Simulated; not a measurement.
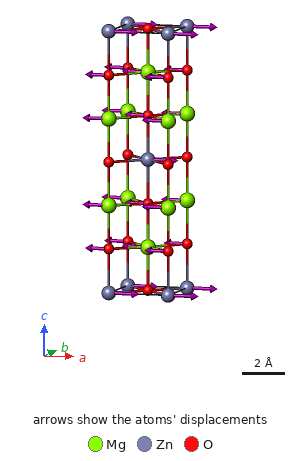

The lowest optical mode of crystalline Mg$_{2}$ZnO$_{3}$ (a generated structure), space group I4/mmm (No. 139), at the zone centre. The purple arrows give the relative displacements of the atoms. Style: ball-and-stick. Shown: the conventional cell (2 times the calculation's cell), from a free direction. Lengths and directions refer to the drawn axes.

The calculation used DFT PBE, scalar-relativistic, plane waves, PAW.

Input file:
```yaml
crystal:
  lattice:
    - [-1.5151314295, 1.5151314295, 6.4108544635]
    - [1.5151314295, -1.5151314295, 6.4108544635]
    - [1.5151314295, 1.5151314295, -6.4108544635]
  atoms:
    - { symbol: Mg, position: [0.6655964218, 0.6655964218, 0.0] }
    - { symbol: Mg, position: [0.3344035782, 0.3344035782, 0.0] }
    - { symbol: Zn, position: [0.0, 0.0, 0.0] }
    - { symbol: O, position: [0.1683194421, 0.1683194421, 0.0] }
    - { symbol: O, position: [0.8316805579, 0.8316805579, 0.0] }
    - { symbol: O, position: [0.5, 0.5, 0.0] }
basis:
  ecutwfc: 420
kpoints:
  mp_grid: { grid: [12, 12, 12] }
hamiltonian:
  xc: pbe
scf:
  occupations: { method: fixed }
output:
  eigenvalues: true
phonons:
  method: dfpt
  dielectric: true
  rigid_motions: translations
  eigenvectors: true
```

Launched with:
```bash
dft run input.yaml --threads 1 --pin off --max-ram 2560MiB --backend cpu --events-out ev --progress --plain --runs-dir out
```

Frequencies are those without the non-analytic (LO–TO) term.

**Is this crystal at a minimum with respect to the drawn distortion?**

Yes: this softest mode has a real frequency, and so have all others here. That speaks for this wave vector alone: the rest of the zone isn't judged here. This is the E_u mode (doubly degenerate; one member of the set is drawn) at 157 cm⁻¹, the lowest optical level, infrared-active by symmetry. The O (2b) atoms hardly move; the Zn sublattice moves against the Mg and O (4e) sublattices, along a; the kinetic energy is shared as Zn 55 %, Mg 28 %, O 17 %. Its infrared intensity is 2.1 (D/Å)²/amu for the set.

Time and hardware: the PBE phonon run behind this needed 34 min of wall time on one thread of Intel Xeon 6975P-C (Granite Rapids), with a peak memory of 2.1 GiB. The host was shared with other jobs. The program was a development build.
